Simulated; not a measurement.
# Geometry relaxation of LaHg$_{2}$ (part 2 of 2)

The same run, continued: LaHg$_{2}$ (slab, 12 atoms in the cell); DFT PBEsol, scalar-relativistic, plane waves, PAW, no spin polarisation; cutoff 420 eV, 8×6×1 k-mesh, Gaussian smearing of 0.1 eV. It belongs to a series of runs on one base structure; here: (1 0 1) slab, atoms relaxed.

Geometry of the input (Å; fractional positions):
```
5.0033  0.0000  0.0000
-2.5016  5.5556  0.0000
0.0000  0.0000  24.0395
Hg 0.5035  0.0069  0.3120
La 0.8041  0.6083  0.3308
Hg 0.1048  0.2097  0.3496
Hg 0.3076  0.6152  0.4248
La 0.6083  0.2166  0.4436
Hg 0.9090  0.8180  0.4624
Hg 0.1117  0.2235  0.5376
La 0.4124  0.8249  0.5564
Hg 0.7131  0.4263  0.5752
Hg 0.9159  0.8318  0.6504
La 0.2166  0.4332  0.6692
Hg 0.5173  0.0346  0.6880
```

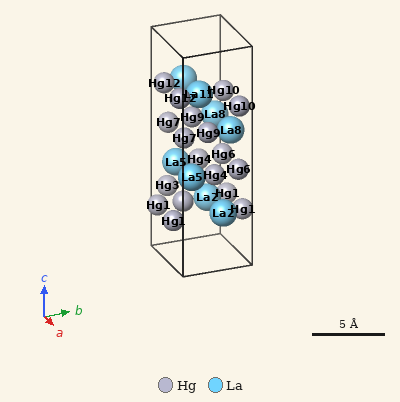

Figure 1. The geometry at step 3 of the log (spheres-only view of the 2 × 1 repeat of the cell, with the vacuum cut short, seen slightly off an axis; atoms are numbered from 1 in the order of the input).

```
WARN: The output density's exchange-correlation potential varies sharply where the density is thin. Do not read a vacuum level from v_tot or v_xc, or from such a field of the output density. On a cell that repeats whose density bears no net charge and no dipole along the vacuum's axis use v_es (v_loc + v_h of the components); under efield.dipole_correction with no amplitude use v_es + v_field, which holds any external_charges[].barrier, or the levels of the report's work_function block, which leave it out; under a non-zero efield.amplitude the vacuum is tilted and has no level; on a cell that repeats and bears such a dipole with no correction it is tilted too, and efield.dipole_correction with no amplitude gives each side of its ramp a level where efield: is served; in a cell that repeats whose density bears a net charge (total_charge, or a fill off its count) it is curved and has none; of a slab under crystal.periodic whose density bears no net charge use v_es, which has a level on each side, short of where the two are joined; of another it falls or rises all the way out and has none; of a slab beside external_charges read slab_vacuum_level instead, which it has where they leave it neutral. The grid or the basis barely resolves most such structure, and the values can differ between equally converged runs; as a rule a tighter scf.convergence.dr2_threshold does not remove it. Where the density itself ripples (under the LDA too) a higher basis.ecutwfc lessens it. The files hold the spikes' plane waves up to the density's cutoff. Files: v_tot_of_output_density and the like, and their columns of v_z.tsv (output.write_potential); v_xc_of_output_density and the like, and their columns of v_comp_z.tsv (output.write_potential_components). Measured: with its Gaussian average of σ = 0.25 Å subtracted twice, the exchange-correlation potential is over 0.1 eV at 3595 of the grid points where the equally averaged density (valence and model cores) is under 1e-3 e/Å³, and 1.05 eV at the most among them, at an averaged density of 1.1e-7 e/Å³. The input density's (outcome.potential() and, of a run that writes arrays, v_tot and v_xc) is over 0.1 eV, so measured, at 9 points of its own thin density, 0.135 eV at the most. See output.write_potential in the manual, Limitations
SCF converged after 7 iterations
Free energy (F): -133993.559158 eV
Harris-Foulkes:  -133993.559158 eV  (|F-HF|=2.04e-8)
Internal energy: -133993.498360 eV  (E = F + TS)
E sigma→0 (E₀):  -133993.528759 eV
Entropy (-TS):   -0.060798 eV (-5.066 meV/atom)
Fermi energy:    5.002999 eV
Dipole field:    D = -0.000001 V/Å  (p = -0.000003 e·Å, saw-weighted, corrected)
Work function:   Φ+ = 3.4670 eV   Φ− = 3.4670 eV
Levels:          The Fermi level and band energies are counted from a zero that moves with the ramp; work functions are not
--- Per-component energies (eV) ---
  E_band       = -5215.116944
  E_kinetic    = 5602.647478
  E_local      = -194953.385354  (includes V_loc(G=0)·N_el)
  E_nonlocal   = 982.605098
  E_hartree    = 94821.858870
  E_xc         = -2311.198100
  E_vxc        = -2690.847812  (∫ρ·V_xc dr)
  E_paw        = -99712.462512  (= ΣΔE_a)
  E_vpaw       = -3799.855054  (= ΣTr[D̂ρ^β])
  E_aug_tail   = 0.007122  (compensation charges beyond the density's cutoff)
  E_efield     = 0.000000  (sawtooth field / dipole correction)
  E_vefield    = 0.000000  (∫n·V_field dr)
  E_ewald      = 61573.121789
  E_core_change = 3.307248  (= ΣΔE_core)
  E_smearing   = -0.060798  (= −TS)
  E_closure    = -0.000000  (closes the sum)
  Σ components = -133993.559158   (vs F -133993.559158, Δ=0.00e0)
--- Forces (eV/Å), atoms counted from 1 ---
  atom   1  Hg    -0.00008602     0.00710868     0.00267442
  atom   2  La     0.00053529     0.00058733     0.00614206
  atom   3  Hg    -0.00035859     0.00029839    -0.00183388
  atom   4  Hg    -0.00053392    -0.00998785    -0.01514780
  atom   5  La     0.00052922     0.00319678     0.00673133
  atom   6  Hg     0.00013331     0.00288518    -0.01419038
  atom   7  Hg    -0.00013357    -0.00288569     0.01419022
  atom   8  La    -0.00052802    -0.00319443    -0.00673336
  atom   9  Hg     0.00053368     0.00998352     0.01514712
  atom  10  Hg     0.00036064    -0.00029627     0.00183456
  atom  11  La    -0.00053544    -0.00058824    -0.00614054
  atom  12  Hg     0.00008398    -0.00710648    -0.00267423
  max |Σ_I F_I| component: 9.21e-7 eV/Å
--- Band table (eV; the first three rows and the last of 26) ---
  k-point 0: bands = ["-110.4801", "-110.4789", "-110.4712", "-110.4712", "-110.3221", "-110.3221", "-110.2331", "-110.2331", "-58.8757", "-58.8741", "-58.8725", "-58.8483", "-58.8430", "-58.8293", "-58.8194", "-58.8193", "-58.8185", "-58.8170", "-58.8142", "-58.8111", "-58.7044", "-58.7044", "-58.6959", "-58.6959", "-58.6651", "-58.6651", "-58.6061", "-58.6061", "-58.6030", "-58.6030", "-58.5863", "-58.5863", "-28.2713", "-28.2706", "-27.9248", "-27.8438", "-12.3698", "-12.1955", "-12.0250", "-12.0040", "-11.9377", "-11.9358", "-11.7545", "-11.7033", "-11.6673", "-11.6333", "-11.5828", "-11.2299", "-3.3829", "-3.1892", "-3.1854", "-3.0277", "-2.8949", "-2.8853", "-2.8088", "-2.7983", "-2.7472", "-2.7450", "-2.7424", "-2.6993", "-2.6783", "-2.5912", "-2.5882", "-2.5185", "-2.4854", "-2.3717", "-2.3222", "-2.3205", "-2.2232", "-2.1877", "-2.1739", "-2.1231", "-2.0768", "-2.0555", "-2.0546", "-2.0061", "-1.8925", "-1.8686", "-1.8504", "-1.8310", "-1.7415", "-1.6641", "-1.6516", "-1.6437", "-1.6230", "-1.6063", "-1.5484", "-1.5237", "-1.4325", "-1.3625", "-0.4848", "0.2707", "2.1042", "2.2502", "2.7824", "3.2692", "3.5626", "3.9616", "4.1963", "4.2546", "4.4303", "4.6876", "4.8539", "5.0140", "5.0547", "5.4549", "5.6398", "5.8849", "6.2353", "6.3053", "6.3336", "6.3394", "6.3566", "6.3596", "6.3800", "6.4076", "6.4170", "6.4177", "6.4371", "6.4759", "6.4772", "6.5125", "6.5157"]
  k-point 1: bands = ["-110.4801", "-110.4789", "-110.4712", "-110.4712", "-110.3221", "-110.3221", "-110.2331", "-110.2331", "-58.8758", "-58.8741", "-58.8725", "-58.8483", "-58.8430", "-58.8293", "-58.8203", "-58.8185", "-58.8183", "-58.8171", "-58.8141", "-58.8113", "-58.7044", "-58.7044", "-58.6959", "-58.6959", "-58.6651", "-58.6651", "-58.6061", "-58.6061", "-58.6030", "-58.6030", "-58.5863", "-58.5863", "-28.2710", "-28.2704", "-27.9242", "-27.8442", "-12.3799", "-12.1976", "-12.0326", "-12.0140", "-11.9371", "-11.9353", "-11.7549", "-11.7199", "-11.6683", "-11.6158", "-11.5769", "-11.2299", "-3.2964", "-3.2105", "-3.1425", "-3.0310", "-2.8861", "-2.8722", "-2.8355", "-2.8161", "-2.7582", "-2.7141", "-2.6932", "-2.6770", "-2.6515", "-2.6316", "-2.5705", "-2.5435", "-2.4589", "-2.3893", "-2.3415", "-2.3328", "-2.2731", "-2.1942", "-2.1296", "-2.1151", "-2.0976", "-2.0693", "-2.0329", "-1.9840", "-1.8862", "-1.8680", "-1.8668", "-1.8267", "-1.7520", "-1.7397", "-1.6658", "-1.6263", "-1.6056", "-1.5985", "-1.5563", "-1.4834", "-1.3989", "-1.3548", "-0.3544", "0.2636", "1.2369", "2.1031", "3.1913", "3.5196", "3.7503", "4.0919", "4.1793", "4.4343", "4.5069", "4.6835", "4.8597", "4.9519", "5.4371", "5.6081", "5.7396", "5.9269", "6.1560", "6.2897", "6.3195", "6.3353", "6.3365", "6.3695", "6.3731", "6.4081", "6.4134", "6.4196", "6.4501", "6.4782", "6.4839", "6.4981", "6.5376"]
  k-point 2: bands = ["-110.4801", "-110.4789", "-110.4712", "-110.4712", "-110.3221", "-110.3221", "-110.2331", "-110.2331", "-58.8759", "-58.8740", "-58.8725", "-58.8483", "-58.8431", "-58.8293", "-58.8210", "-58.8184", "-58.8176", "-58.8171", "-58.8136", "-58.8118", "-58.7044", "-58.7044", "-58.6959", "-58.6959", "-58.6651", "-58.6651", "-58.6061", "-58.6061", "-58.6030", "-58.6030", "-58.5863", "-58.5863", "-28.2703", "-28.2699", "-27.9230", "-27.8450", "-12.4002", "-12.2024", "-12.0460", "-12.0350", "-11.9358", "-11.9342", "-11.7562", "-11.7408", "-11.6696", "-11.5926", "-11.5658", "-11.2297", "-3.2424", "-3.1410", "-3.1130", "-3.0287", "-2.9000", "-2.8946", "-2.8552", "-2.8094", "-2.7793", "-2.7377", "-2.7157", "-2.6738", "-2.6306", "-2.5726", "-2.5340", "-2.4382", "-2.4170", "-2.4122", "-2.3862", "-2.3733", "-2.3314", "-2.2178", "-2.1695", "-2.0865", "-2.0799", "-1.9968", "-1.9853", "-1.9199", "-1.9183", "-1.8685", "-1.8487", "-1.8116", "-1.7936", "-1.7815", "-1.6633", "-1.6310", "-1.6071", "-1.5867", "-1.5687", "-1.4779", "-1.3435", "-1.0187", "-0.2101", "0.0782", "0.5325", "1.5762", "2.7935", "3.4466", "4.2059", "4.3923", "4.4093", "4.7355", "4.8926", "4.8936", "5.2725", "5.4554", "5.5135", "5.7255", "5.8909", "6.0334", "6.1871", "6.2026", "6.2439", "6.3094", "6.3466", "6.3554", "6.3957", "6.4136", "6.4270", "6.4355", "6.4510", "6.4545", "6.5035", "6.5201", "6.5317"]
  k-point 25: bands = ["-110.4799", "-110.4787", "-110.4714", "-110.4714", "-110.3221", "-110.3221", "-110.2331", "-110.2331", "-58.8793", "-58.8671", "-58.8652", "-58.8560", "-58.8331", "-58.8304", "-58.8291", "-58.8186", "-58.8185", "-58.8163", "-58.8149", "-58.8142", "-58.7001", "-58.7001", "-58.6979", "-58.6979", "-58.6661", "-58.6661", "-58.6095", "-58.6095", "-58.6008", "-58.6007", "-58.5863", "-58.5863", "-28.2688", "-28.2683", "-27.9214", "-27.8432", "-12.3686", "-12.1858", "-12.0294", "-12.0281", "-11.9972", "-11.9910", "-11.7545", "-11.7455", "-11.7019", "-11.6327", "-11.6027", "-11.2285", "-3.2929", "-3.2124", "-3.1783", "-3.0410", "-2.9808", "-2.9093", "-2.9091", "-2.8919", "-2.8778", "-2.8424", "-2.8394", "-2.7727", "-2.7713", "-2.5860", "-2.5769", "-2.4652", "-2.3668", "-2.3406", "-2.2864", "-2.2858", "-2.1960", "-2.1770", "-2.1288", "-2.0747", "-2.0184", "-1.9483", "-1.8721", "-1.8674", "-1.8352", "-1.7459", "-1.7211", "-1.6703", "-1.6498", "-1.6335", "-1.6092", "-1.5230", "-1.4304", "-1.3498", "-1.3435", "-1.2856", "-0.4503", "-0.3630", "0.0381", "0.0575", "0.5236", "0.7343", "1.1403", "1.8478", "3.6804", "4.0868", "4.0987", "4.4998", "4.5418", "5.0227", "5.2952", "5.3369", "5.4741", "5.5251", "6.0125", "6.0914", "6.1676", "6.2889", "6.3640", "6.3739", "6.3869", "6.3991", "6.4050", "6.4072", "6.4399", "6.4638", "6.4667", "6.4732", "6.5427", "6.5729", "6.5765"]
--- Relaxed structure (4 steps of the walk, 4 accepted, 0 SCFs on fresh bases) ---
  F+E_penalty+E_count = -133993.55915815 eV   max|allowed force component| = 1.515e-2 eV/Å
  atoms:
    - { symbol: Hg, position: [0.49089105093306806, -0.019969460976055703, 0.31745896582407995] }
    - { symbol: La, position: [0.8132126891156296, 0.6250412409863755, 0.3325160088096991] }
    - { symbol: Hg, position: [0.1043131741462572, 0.2071685841218129, 0.3498540551965459] }
    - { symbol: Hg, position: [0.31002224415834884, 0.6194321881101718, 0.4235074730244952] }
    - { symbol: La, position: [0.6098468161797318, 0.21994945418051717, 0.4446373926376697] }
    - { symbol: Hg, position: [0.9114536478933908, 0.8226040591170782, 0.46097984614571985] }
    - { symbol: Hg, position: [0.10927795569223467, 0.21885919176341176, 0.5390201411349116] }
    - { symbol: La, position: [0.41088474309803236, 0.8215138180320434, 0.5553626195601118] }
    - { symbol: Hg, position: [0.7107095005983578, 0.4220312991567051, 0.5764924652054528] }
    - { symbol: Hg, position: [0.9164182350985368, 0.8342942975997134, 0.6501460051464445] }
    - { symbol: La, position: [0.20751883705977764, 0.41642170937571676, 0.6674839594060163] }
    - { symbol: Hg, position: [0.529840478226635, 0.06143236293251102, 0.6825410679088539] }
```

### Trajectory as extended XYZ (Å, eV, eV/Å), 4 frames, from step=1 to step=4
```
12
Lattice="5.0033 0.0000 0.0000 -2.5016 5.5556 0.0000 0.0000 0.0000 24.0395" Properties=species:S:1:pos:R:3:forces:R:3 step=1 energy=-133993.39802
Hg    2.5016    0.0384    7.5000    0.0016  -0.4500   0.1443
La    2.5016    3.3794    7.9520    0.0040   0.5740   0.1157
Hg    0.0000    1.1649    8.4039   -0.0017  -0.1223  -0.0680
Hg    0.0000    3.4178   10.2118    0.0023   0.0559  -0.0590
La    2.5016    1.2033   10.6638   -0.0020  -0.0366   0.0558
Hg    2.5016    4.5443   11.1158   -0.0004  -0.0448  -0.1307
Hg    0.0000    1.2416   12.9237    0.0004   0.0448   0.1307
La    0.0000    4.5827   13.3757    0.0019   0.0366  -0.0558
Hg    2.5016    2.3681   13.8276   -0.0023  -0.0559   0.0590
Hg    2.5016    4.6210   15.6355    0.0017   0.1223   0.0680
La    0.0000    2.4065   16.0875   -0.0040  -0.5740  -0.1157
Hg    2.5016    0.1920   16.5395   -0.0016   0.4500  -0.1443
12
Lattice="5.0033 0.0000 0.0000 -2.5016 5.5556 0.0000 0.0000 0.0000 24.0395" Properties=species:S:1:pos:R:3:forces:R:3 step=2 energy=-133993.55068
Hg    2.5043   -0.0843    7.6118    0.0036  -0.0686   0.0351
La    2.5051    3.4805    8.0208   -0.0035   0.0014  -0.0421
Hg    0.0022    1.1540    8.4065    0.0022   0.0397   0.0196
Hg    0.0020    3.4146   10.2225   -0.0009  -0.0165  -0.0866
La    2.5020    1.1993   10.6914   -0.0036   0.0056  -0.0530
Hg    2.5027    4.5474   11.0969    0.0004   0.0601   0.0274
Hg   -0.0011    1.2385   12.9426   -0.0004  -0.0601  -0.0274
La   -0.0004    4.5866   13.3481    0.0036  -0.0056   0.0531
Hg    2.4996    2.3713   13.8170    0.0009   0.0165   0.0866
Hg    2.4995    4.6319   15.6330   -0.0022  -0.0397  -0.0196
La   -0.0035    2.3054   16.0187    0.0035  -0.0014   0.0421
Hg    2.4989    0.3146   16.4277   -0.0036   0.0686  -0.0351
12
Lattice="5.0033 0.0000 0.0000 -2.5016 5.5556 0.0000 0.0000 0.0000 24.0395" Properties=species:S:1:pos:R:3:forces:R:3 step=3 energy=-133993.55693
Hg    2.5061   -0.1222    7.6241   -0.0013   0.0237   0.0025
La    2.5049    3.4749    7.9931    0.0009  -0.0229   0.0142
Hg    0.0034    1.1519    8.3970    0.0010  -0.0232  -0.0061
Hg    0.0016    3.4158   10.1875    0.0002   0.0575   0.0219
La    2.5010    1.2070   10.6782    0.0000   0.0109   0.0255
Hg    2.5026    4.5651   11.0878   -0.0013  -0.0309  -0.0307
Hg   -0.0010    1.2208   12.9516    0.0013   0.0309   0.0307
La    0.0006    4.5789   13.3613    0.0000  -0.0109  -0.0255
Hg    2.5000    2.3701   13.8520   -0.0002  -0.0575  -0.0219
Hg    2.4982    4.6340   15.6424   -0.0010   0.0232   0.0061
La   -0.0032    2.3110   16.0464   -0.0009   0.0229  -0.0142
Hg    2.4972    0.3526   16.4154    0.0013  -0.0237  -0.0025
12
Lattice="5.0033 0.0000 0.0000 -2.5016 5.5556 0.0000 0.0000 0.0000 24.0395" Properties=species:S:1:pos:R:3:forces:R:3 step=4 energy=-133993.55916
Hg    2.5060   -0.1109    7.6315   -0.0001   0.0071   0.0027
La    2.5051    3.4724    7.9935    0.0005   0.0006   0.0061
Hg    0.0036    1.1509    8.4103   -0.0004   0.0003  -0.0018
Hg    0.0015    3.4413   10.1809   -0.0005  -0.0100  -0.0151
La    2.5010    1.2219   10.6889    0.0005   0.0032   0.0067
Hg    2.5024    4.5700   11.0817    0.0001   0.0029  -0.0142
Hg   -0.0008    1.2159   12.9578   -0.0001  -0.0029   0.0142
La    0.0006    4.5640   13.3506   -0.0005  -0.0032  -0.0067
Hg    2.5001    2.3446   13.8586    0.0005   0.0100   0.0151
Hg    2.4980    4.6350   15.6292    0.0004  -0.0003   0.0018
La   -0.0035    2.3135   16.0460   -0.0005  -0.0006  -0.0061
Hg    2.4972    0.3413   16.4079    0.0001  -0.0071  -0.0027
```

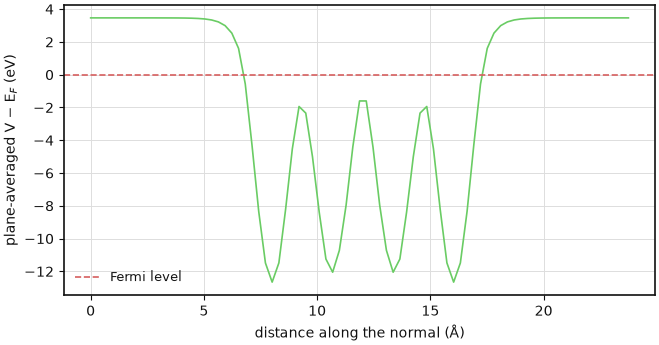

Figure 2. Plane average of the electrostatic potential energy of an electron across the cell, from the Fermi level. The vacuum level lies 3.47 eV above the Fermi level.

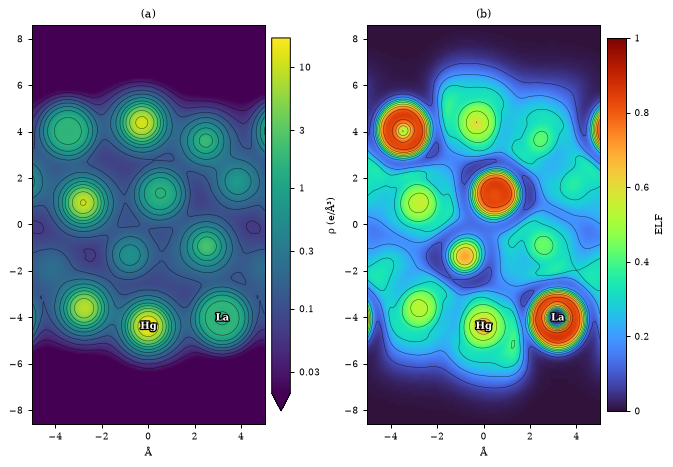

Figure 3. (a) valence pseudo-density; (b) ELF on the (110) plane of the calculation cell, a cut from vacuum to vacuum. Atoms in the plane: Hg and La. La–Hg (3.21 Å): the density is about 0.19 e/Å³ at the midpoint; the ELF is about 0.20 at the midpoint; no shared electron pair. The density dies away to nearly zero in the vacuum. The strong features right at Hg and La lie inside the PAW spheres (semicore, d or f shells) and say nothing about bonding. The plotted fields are those of the smooth pseudo-waves, so they aren't physical inside the PAW spheres.

The PBEsol relaxation behind this (12 atoms in its input) took 7.1 min of wall time on 4 threads of Arm Neoverse V1, with a peak memory of 2.8 GiB. The command was `dft run input.yaml --threads 4 --pin off --max-ram 10240MiB --backend cpu --events-out ev --progress --plain --runs-dir out`. The host was shared with other jobs. The program was a development build.
